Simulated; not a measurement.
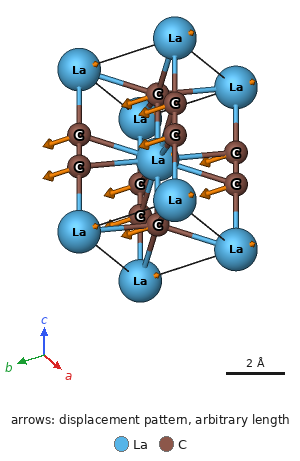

One vibrational mode of a crystal of LaC₂ (a generated structure) at the zone centre. The orange arrows give the relative displacements of the atoms. Style: ball-and-stick. Shown: the conventional cell (2 times the calculation's cell), from a free direction. Lengths and directions refer to the drawn axes.

Level of theory: DFT PBE, scalar-relativistic, plane waves, PAW. Settings: plane-wave cutoff 420 eV; k-point mesh 16 × 16 × 16; occupations fermi dirac; smearing width 0.15 eV; no spin polarisation.

The frequencies depend somewhat on the k-mesh and the smearing.

**Describe the mode and give its frequency.**

This is the E_u mode (doubly degenerate; one member of the set is drawn) at 269 cm⁻¹, the lowest optical level, infrared-active by symmetry. The C sublattice moves against the La sublattice, along b; the kinetic energy is shared as C 85 %, La 15 %. In this calculation the crystal has no gap, so free carriers would screen its infrared response.

The PBE phonon run behind this needed 6.9 min of wall time on one thread of Arm Neoverse V1, with a peak memory of 1.6 GiB. Launch command: `dft run input.yaml --threads 1 --pin off --max-ram 2048MiB --backend cpu --events-out ev --progress --plain --runs-dir out`. The host was shared, so the time is rough. The program was a development build.
